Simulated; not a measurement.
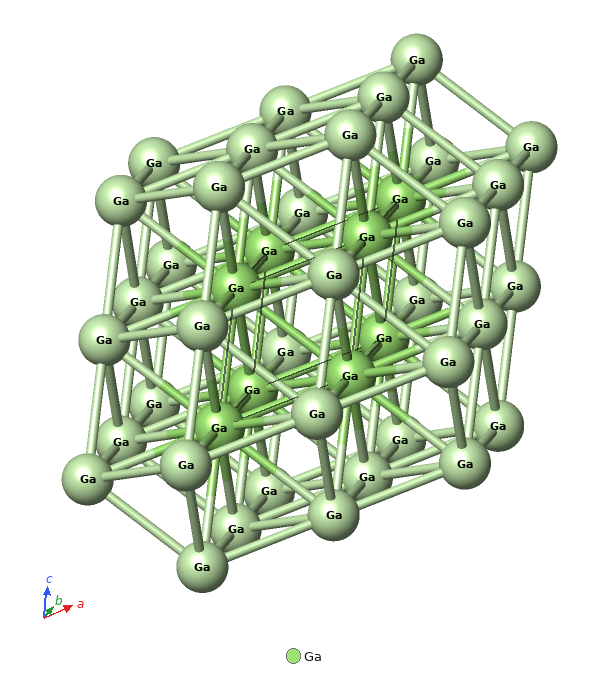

The image is a ball-and-stick drawing of a crystal, viewed slightly off an axis. The parallelepiped is the simulation cell. Neighbours across the faces are drawn wherever a bond reaches them, in fainter colours.

Input deck:
```yaml
crystal:
  lattice:
    - [0.0, 2.1035687955, 2.1035687955]
    - [2.1035687955, 0.0, 2.1035687955]
    - [2.1035687955, 2.1035687955, 0.0]
  atoms:
    - { symbol: Ga, position: [0.0, 0.0, 0.0] }
basis:
  ecutwfc: 600
  ecutrho_ratio: 5
kpoints:
  mp_grid: { grid: [8, 8, 8] }
hamiltonian:
  xc: hse06
scf:
  occupations: { method: gaussian, width: 0.05 }
output:
  forces: true
  stress: true
  eigenvalues: true
```

Calculation details: DFT HSE06, scalar-relativistic, plane waves, PAW; a cutoff energy of 600 eV, an 8×8×8 grid in reciprocal space, Gaussian smearing of 0.05 eV, no spin polarisation.

**Does it come out as a metal, or with a gap?**

No gap: in this calculation bands cross the Fermi level.

**How far is the cell from zero pressure?**

The computed pressure is 0.0 GPa, close to zero.

It goes back to a structure type filled with this element by a generator (whether the element takes this form wasn't checked). The cell was then set to another volume. A calculation with the program used it as input.

The HSE06 single point behind this needed 17 s (wall time) on 4 threads (processor not recorded). The program was a development build.
